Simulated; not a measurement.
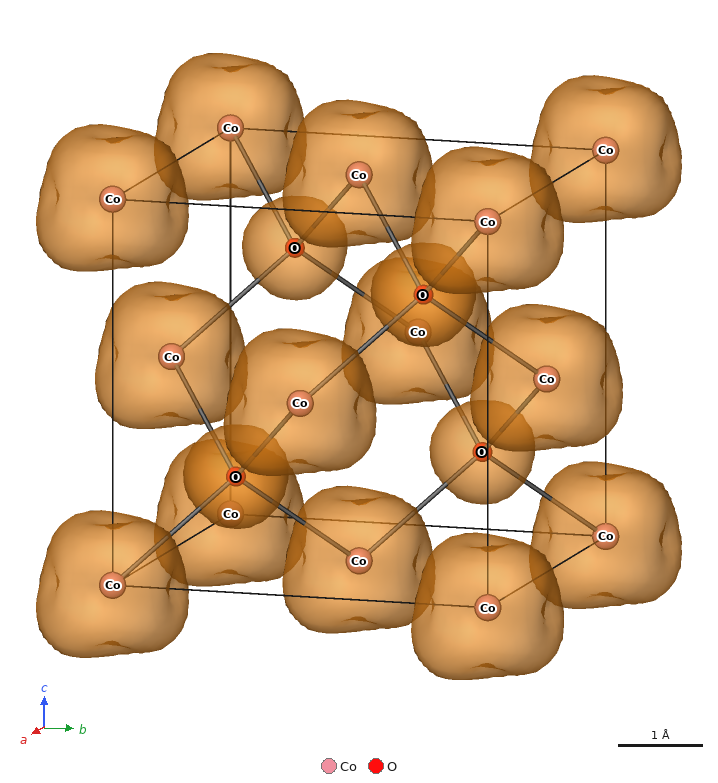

CoO. Isosurfaces of the spin density (up minus down) at +0.1 (orange) and −0.1 e/Å³ (purple), seen slightly off an axis. Sticks mark near contacts.

Space group F-43m; a generated structure, not necessarily the stable one; built by placing these elements on a known structure type; computed pressure about −12 GPa in this cell; spin-polarised.

These are results of Kohn-Sham DFT of a periodic cell, PBE, built-in PAW, not measurements.

In a PAW calculation such maps are meaningful between the atoms, not at the nuclei.

Question: Where is the spin, and how is it ordered?

Answer: The largest spin moments sit on Co: +2.4 μB (×4) in one cell of 8 atoms, with smaller moments on other sites: O (up to +0.34 μB): parallel moments (a ferromagnetic arrangement) in this solution. The cell of the calculation (2 atoms) carries 3.0 μB of net spin moment. Only one sign reaches the isovalue.

Cost: the PBE single point behind this (2 atoms in its input) needed 1.3 s of wall time on 2 threads of AMD EPYC 9R45 (Zen 5), with a peak memory of 0.39 GiB. The host was shared with other jobs. The program was a development build.
